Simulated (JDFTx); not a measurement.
Run report: Al, geometry relaxation (part 1 of 2)

Al (Pm-3m, 1 atom in the cell), computed with Kohn-Sham DFT of a periodic cell, SCAN, SG15-PBE-1.2, no spin polarisation (JDFTx 1.7.0 (patched build)).

The structure was built on a prototype by a generator; it need not be a known phase.

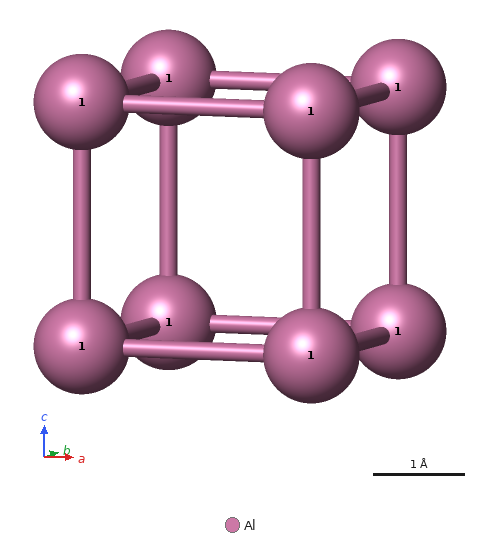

Figure 1. The input geometry (ball-and-stick view of the cell of the calculation, seen slightly off an axis; atoms are numbered from 1 in the order of the input). Near neighbours in the crystal (not all of them lie inside the picture): Al has 6 Al at 2.72 Å.

**Summary**

```tsv
quantity	value
outcome	converged
space group (tolerance 0.01 Å)	Pm-3m (221)
electrons treated	11
free energy	−1883.4131 eV
Fermi energy	7.864 eV
gap on the k-point mesh	none (metallic)
pressure	0.00 GPa
final volume	20.34 Å³
largest force (length of the vector) at the end	under 0.001 eV/Å
final cell	a = 2.730 Å, b = 2.730 Å, c = 2.730 Å, α = 90.00°, β = 90.00°, γ = 90.00°
hardware	1 thread of Arm Neoverse V2, 24 GiB of memory available, shared host
wall time	53 s
peak memory	0.05 GiB
```

**Remarks**

Points of doubt noted for this run: coarse mesh; metagga forces on grid.

**The input**
```
lattice \
    2.7217600000     0.0000000000     0.0000000000 \
    0.0000000000     2.7217600000     0.0000000000 \
    0.0000000000     0.0000000000     2.7217600000
latt-scale 1.889726124626 1.889726124626 1.889726124626
coords-type Lattice
ion Al     0.0000000000     0.0000000000     0.0000000000 1

ion-species pseudo/Al.upf
elec-cutoff 40
elec-ex-corr mgga-x-scan mgga-c-scan
kpoint-folding 5 5 5
elec-smearing Fermi 0.0018374661
elec-n-bands 11
electronic-SCF nIterations 100 energyDiffThreshold 1e-09
electronic-minimize nIterations 30 energyDiffThreshold 1e-7
forces-output-coords Cartesian
lattice-minimize nIterations 40 energyDiffThreshold 1e-6

dump-name run.$VAR
dump End Ecomponents EigStats BandEigs Kpoints Forces Stress ElecDensity KEdensity
```

Launched with:
```bash
jdftx -c 1 -i Al.in -o Al.out
```

**The program's output**
```
*************** JDFTx 1.7.0 (patched build) ***************

Input parsed successfully to the following command list (including defaults):
[... the input with its defaults ...]

---------- Setting up symmetries ----------

Found 48 point-group symmetries of the bravais lattice
Found 48 space-group symmetries with basis
Applied RMS atom displacement 0 bohrs to make symmetries exact.

---------- Initializing the Grid ----------
R =
[      5.14338            0            0  ]
[            0      5.14338            0  ]
[            0            0      5.14338  ]
unit cell volume = 136.065
G =
[    1.22161          0          0  ]
[          0    1.22161          0  ]
[          0          0    1.22161  ]
Minimum fftbox size, Smin = [  32  32  32  ]
Chosen fftbox size, S = [  32  32  32  ]

---------- Exchange Correlation functional ----------
Initialized LibXC exchange functional 'SCAN exchange of Sun, Ruzsinszky, and Perdew'
Initialized LibXC correlation functional 'SCAN correlation of Sun, Ruzsinszky, and Perdew'

---------- Setting up pseudopotentials ----------
Width of ionic core gaussian charges (only for fluid interactions / plotting) set to 0

Reading pseudopotential file 'pseudo/Al.upf':
  'Al' pseudopotential, 'PBE' functional
  Generated using ONCVPSP code by D. R. Hamann
  11 valence electrons, 0 orbitals, 4 projectors, 602 radial grid points, with lMax = 1
  Core radius for overlap checks: 2.11 bohrs.

Initialized 1 species with 1 total atoms.

Folded 1 k-points by 5x5x5 to 125 k-points.

---------- Setting up k-points, bands, fillings ----------
Reduced to 10 k-points under symmetry.
Computing the number of bands and number of electrons
Calculating initial fillings.
nElectrons:  11.000000   nBands: 11   nStates: 10

----- Setting up reduced wavefunction bases (one per k-point) -----
average nbasis = 1643.624 , ideal nbasis = 1644.107

---------- Setting up ewald sum ----------
Optimum gaussian width for ewald sums = 2.051912 bohr.
Real space sum over 1331 unit cells with max indices [  5  5  5  ]
Reciprocal space sum over 1331 terms with max indices [  5  5  5  ]

---------- Allocating electronic variables ----------
Initializing wave functions:  (No orbitals for LCAO)  bandwidth-limited random numbers

--------- Lattice Minimization ---------

Setting the auxilliary hamiltonian equal to the subspace hamiltonian.

-------- Electronic minimization -----------
Will mix electronic and kinetic density at each iteration.
	FillingsUpdate:  mu: +0.881907029  nElectrons: 11.000000
	FillingsUpdate:  mu: -0.149237579  nElectrons: 11.000000
SCF: Cycle:  0   F: -64.609621494106662   dF: -3.366e+01   |Residual|: 8.848e+00   |deigs|: 3.149e+00
	FillingsUpdate:  mu: -0.155377206  nElectrons: 11.000000
SCF: Cycle:  1   F: -67.055034481961385   dF: -2.445e+00   |Residual|: 1.169e+01   |deigs|: 4.392e-01
	FillingsUpdate:  mu: -0.870903239  nElectrons: 11.000000
SCF: Cycle:  2   F: -63.830599565935977   dF: +3.224e+00   |Residual|: 2.457e+01   |deigs|: 1.214e+00
	FillingsUpdate:  mu: +0.478657196  nElectrons: 11.000000
SCF: Cycle:  3   F: -68.456082938561238   dF: -4.625e+00   |Residual|: 7.992e+00   |deigs|: 3.620e+00
	FillingsUpdate:  mu: +0.337322333  nElectrons: 11.000000
SCF: Cycle:  4   F: -69.120216339485438   dF: -6.641e-01   |Residual|: 3.024e+00   |deigs|: 5.420e-01
	FillingsUpdate:  mu: +0.311119634  nElectrons: 11.000000
SCF: Cycle:  5   F: -69.199599709204421   dF: -7.938e-02   |Residual|: 1.269e+00   |deigs|: 1.596e-01
	FillingsUpdate:  mu: +0.288191474  nElectrons: 11.000000
SCF: Cycle:  6   F: -69.213433206643955   dF: -1.383e-02   |Residual|: 2.875e-01   |deigs|: 1.368e-01
	FillingsUpdate:  mu: +0.290084432  nElectrons: 11.000000
SCF: Cycle:  7   F: -69.213878528103507   dF: -4.453e-04   |Residual|: 1.655e-01   |deigs|: 1.527e-02
	FillingsUpdate:  mu: +0.292920625  nElectrons: 11.000000
SCF: Cycle:  8   F: -69.214135460410461   dF: -2.569e-04   |Residual|: 1.487e-02   |deigs|: 1.575e-02
	FillingsUpdate:  mu: +0.292537668  nElectrons: 11.000000
SCF: Cycle:  9   F: -69.214143400767213   dF: -7.940e-06   |Residual|: 1.330e-02   |deigs|: 2.079e-03
	FillingsUpdate:  mu: +0.292596242  nElectrons: 11.000000
SCF: Cycle: 10   F: -69.214145753701146   dF: -2.353e-06   |Residual|: 3.776e-03   |deigs|: 5.455e-04
	FillingsUpdate:  mu: +0.292643006  nElectrons: 11.000000
SCF: Cycle: 11   F: -69.214146446959390   dF: -6.933e-07   |Residual|: 6.848e-04   |deigs|: 2.131e-04
	FillingsUpdate:  mu: +0.292648102  nElectrons: 11.000000
SCF: Cycle: 12   F: -69.214146631715124   dF: -1.848e-07   |Residual|: 2.100e-04   |deigs|: 1.246e-04
	FillingsUpdate:  mu: +0.292648611  nElectrons: 11.000000
SCF: Cycle: 13   F: -69.214146651182077   dF: -1.947e-08   |Residual|: 1.834e-04   |deigs|: 1.506e-05
	FillingsUpdate:  mu: +0.292645357  nElectrons: 11.000000
SCF: Cycle: 14   F: -69.214146652638917   dF: -1.457e-09   |Residual|: 4.466e-05   |deigs|: 1.000e-05
	FillingsUpdate:  mu: +0.292645389  nElectrons: 11.000000
SCF: Cycle: 15   F: -69.214146652769131   dF: -1.302e-10   |Residual|: 1.227e-05   |deigs|: 4.036e-06
	FillingsUpdate:  mu: +0.292645807  nElectrons: 11.000000
SCF: Cycle: 16   F: -69.214146652802256   dF: -3.313e-11   |Residual|: 3.578e-06   |deigs|: 1.520e-06
SCF: Converged (|Delta E|<1.000000e-09 for 2 iters).

Setting wave functions to eigenvectors of Hamiltonian
# Lattice vectors:
R =
[      5.14338            0            0  ]
[            0      5.14338            0  ]
[            0            0      5.14338  ]
unit cell volume = 136.065

# Strain tensor in Cartesian coordinates:
[            0            0            0  ]
[            0            0            0  ]
[            0            0            0  ]

# Stress tensor in Cartesian coordinates [Eh/a0^3]:
[ -1.43052e-05            0            0  ]
[            0 -1.43052e-05            0  ]
[            0            0 -1.43052e-05  ]

# Ionic positions in lattice coordinates:
ion Al   0.000000000000000   0.000000000000000   0.000000000000000 1

# Forces in Cartesian coordinates:
force Al  -0.000000000000000  -0.000000000000000   0.000000000000000 1

# Energy components:
   Eewald =      -33.3742529043545773
       EH =       19.1204349324010501
     Eloc =      -61.4695447148675456
      Enl =      -15.1298184093675836
      Exc =       -7.8145304549550332
       KE =       29.4537812609713221
-------------------------------------
     Etot =      -69.2139302901723710
       TS =        0.0002163626298892
-------------------------------------
        F =      -69.2141466528022562

LatticeMinimize: Iter:   0  F: -69.214146652802256  |grad|_K:  6.555e-04

-------- Electronic minimization -----------
Will mix electronic and kinetic density at each iteration.
	FillingsUpdate:  mu: +0.292645807  nElectrons: 11.000000
	FillingsUpdate:  mu: +0.292547902  nElectrons: 11.000000
SCF: Cycle:  0   F: -69.214147015826370   dF: -4.892e-07   |Residual|: 3.686e-03   |deigs|: 5.228e-07
	FillingsUpdate:  mu: +0.292543106  nElectrons: 11.000000
SCF: Cycle:  1   F: -69.214147056066494   dF: -4.024e-08   |Residual|: 1.797e-03   |deigs|: 1.112e-04
	FillingsUpdate:  mu: +0.292545824  nElectrons: 11.000000
SCF: Cycle:  2   F: -69.214147065834680   dF: -9.768e-09   |Residual|: 1.822e-04   |deigs|: 9.491e-05
	FillingsUpdate:  mu: +0.292547855  nElectrons: 11.000000
SCF: Cycle:  3   F: -69.214147070246682   dF: -4.412e-09   |Residual|: 1.307e-04   |deigs|: 5.012e-06
	FillingsUpdate:  mu: +0.292554851  nElectrons: 11.000000
SCF: Cycle:  4   F: -69.214147074870326   dF: -4.624e-09   |Residual|: 3.940e-05   |deigs|: 8.256e-06
	FillingsUpdate:  mu: +0.292554879  nElectrons: 11.000000
SCF: Cycle:  5   F: -69.214147074959655   dF: -8.933e-11   |Residual|: 2.197e-05   |deigs|: 4.812e-07
	FillingsUpdate:  mu: +0.292555001  nElectrons: 11.000000
SCF: Cycle:  6   F: -69.214147075119584   dF: -1.599e-10   |Residual|: 4.314e-06   |deigs|: 1.151e-06
SCF: Converged (|Delta E|<1.000000e-09 for 2 iters).

Setting wave functions to eigenvectors of Hamiltonian
LatticeMinimize: 	Wolfe criterion not satisfied: alpha: 1  (E-E0)/|gdotd0|: -0.982957  gdotd/gdotd0: 0.974518 (taking cubic step)

-------- Electronic minimization -----------
Will mix electronic and kinetic density at each iteration.
	FillingsUpdate:  mu: +0.292555001  nElectrons: 11.000000
	FillingsUpdate:  mu: +0.292360073  nElectrons: 11.000000
SCF: Cycle:  0   F: -69.214147650833212   dF: -1.955e-06   |Residual|: 7.405e-03   |deigs|: 1.621e-07
	FillingsUpdate:  mu: +0.292350391  nElectrons: 11.000000
SCF: Cycle:  1   F: -69.214147810737018   dF: -1.599e-07   |Residual|: 3.593e-03   |deigs|: 2.232e-04
	FillingsUpdate:  mu: +0.292355758  nElectrons: 11.000000
SCF: Cycle:  2   F: -69.214147850538794   dF: -3.980e-08   |Residual|: 3.743e-04   |deigs|: 1.890e-04
	FillingsUpdate:  mu: +0.292359700  nElectrons: 11.000000
SCF: Cycle:  3   F: -69.214147867787773   dF: -1.725e-08   |Residual|: 2.711e-04   |deigs|: 9.695e-06
	FillingsUpdate:  mu: +0.292373876  nElectrons: 11.000000
SCF: Cycle:  4   F: -69.214147886763627   dF: -1.898e-08   |Residual|: 8.033e-05   |deigs|: 1.537e-05
	FillingsUpdate:  mu: +0.292373904  nElectrons: 11.000000
SCF: Cycle:  5   F: -69.214147887082646   dF: -3.190e-10   |Residual|: 4.918e-05   |deigs|: 1.182e-06
	FillingsUpdate:  mu: +0.292374098  nElectrons: 11.000000
SCF: Cycle:  6   F: -69.214147887732196   dF: -6.495e-10   |Residual|: 8.907e-06   |deigs|: 2.481e-06
SCF: Converged (|Delta E|<1.000000e-09 for 2 iters).

Setting wave functions to eigenvectors of Hamiltonian
LatticeMinimize: 	Wolfe criterion not satisfied: alpha: 3  (E-E0)/|gdotd0|: -2.87434  gdotd/gdotd0: 0.927428 (taking cubic step)

-------- Electronic minimization -----------
Will mix electronic and kinetic density at each iteration.
	FillingsUpdate:  mu: +0.292374098  nElectrons: 11.000000
	FillingsUpdate:  mu: +0.291984503  nElectrons: 11.000000
SCF: Cycle:  0   F: -69.214148658740612   dF: -8.037e-06   |Residual|: 1.498e-02   |deigs|: 6.587e-07
	FillingsUpdate:  mu: +0.291965360  nElectrons: 11.000000
SCF: Cycle:  1   F: -69.214149084166309   dF: -4.254e-07   |Residual|: 7.177e-03   |deigs|: 4.407e-04
	FillingsUpdate:  mu: +0.291975192  nElectrons: 11.000000
SCF: Cycle:  2   F: -69.214149230853010   dF: -1.467e-07   |Residual|: 8.250e-04   |deigs|: 3.777e-04
	FillingsUpdate:  mu: +0.291991633  nElectrons: 11.000000
SCF: Cycle:  3   F: -69.214149350155012   dF: -1.193e-07   |Residual|: 3.729e-04   |deigs|: 3.999e-05
	FillingsUpdate:  mu: +0.292012216  nElectrons: 11.000000
SCF: Cycle:  4   F: -69.214149379722272   dF: -2.957e-08   |Residual|: 7.436e-05   |deigs|: 2.812e-05
	FillingsUpdate:  mu: +0.292011088  nElectrons: 11.000000
SCF: Cycle:  5   F: -69.214149383776586   dF: -4.054e-09   |Residual|: 2.408e-05   |deigs|: 5.658e-06
	FillingsUpdate:  mu: +0.292012860  nElectrons: 11.000000
SCF: Cycle:  6   F: -69.214149385312766   dF: -1.536e-09   |Residual|: 1.117e-05   |deigs|: 2.553e-06
	FillingsUpdate:  mu: +0.292013814  nElectrons: 11.000000
SCF: Cycle:  7   F: -69.214149385561456   dF: -2.487e-10   |Residual|: 4.881e-06   |deigs|: 3.075e-06
	FillingsUpdate:  mu: +0.292014371  nElectrons: 11.000000
SCF: Cycle:  8   F: -69.214149385605253   dF: -4.380e-11   |Residual|: 3.518e-06   |deigs|: 1.881e-06
SCF: Converged (|Delta E|<1.000000e-09 for 2 iters).

Setting wave functions to eigenvectors of Hamiltonian
# Lattice vectors:
R =
[      5.14603            0            0  ]
[            0      5.14603            0  ]
[            0            0      5.14603  ]
unit cell volume = 136.275

# Strain tensor in Cartesian coordinates:
[  0.000515116            0            0  ]
[            0  0.000515116            0  ]
[            0            0  0.000515116  ]

# Stress tensor in Cartesian coordinates [Eh/a0^3]:
[ -1.17871e-05            0            0  ]
[            0 -1.17871e-05            0  ]
[            0            0 -1.17871e-05  ]

# Ionic positions in lattice coordinates:
ion Al   0.000000000000000   0.000000000000000   0.000000000000000 1

# Forces in Cartesian coordinates:
force Al  -0.000000000000000   0.000000000000000  -0.000000000000000 1
```
